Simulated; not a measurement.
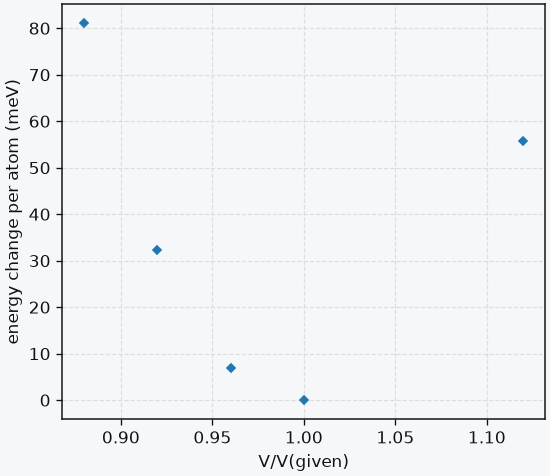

The figure shows the energy change per atom against V/V(given) for Sn, space group Fm-3m (No. 225).

Cell as given: a = 3.320 Å, b = 3.320 Å, c = 3.320 Å, α = 60.00°, β = 60.00°, γ = 60.00°; 1 atom.

How it was computed, with an electronic-structure code: plane-wave DFT, scalar-relativistic PAW made under PBE with cores redone for the functional, no dispersion; the given relaxed cell is scaled uniformly, energy at zero smearing counts from the unscaled cell, pressure at the given Fermi-Dirac smearing is positive in compression. Level: LDA, no spin polarisation.

- wave cutoff: 420 eV
- smearing width: 0.1 eV
- k mesh: 13×13×13

V(given) is 25.87 Å³/atom.

The points at V/V(given) 1.04 and 1.08 are left out of the plot. What values does the calculation give there?

| V/V(given) | energy change per atom (meV) |
| --- | --- |
| 1.04 | 7.71 |
| 1.08 | 27.10 |

Time and hardware: 7 timed runs behind this took 0.9 to 1.3 s of wall time each (median 0.95 s), on 2 threads (processor not recorded). The program was a development build.
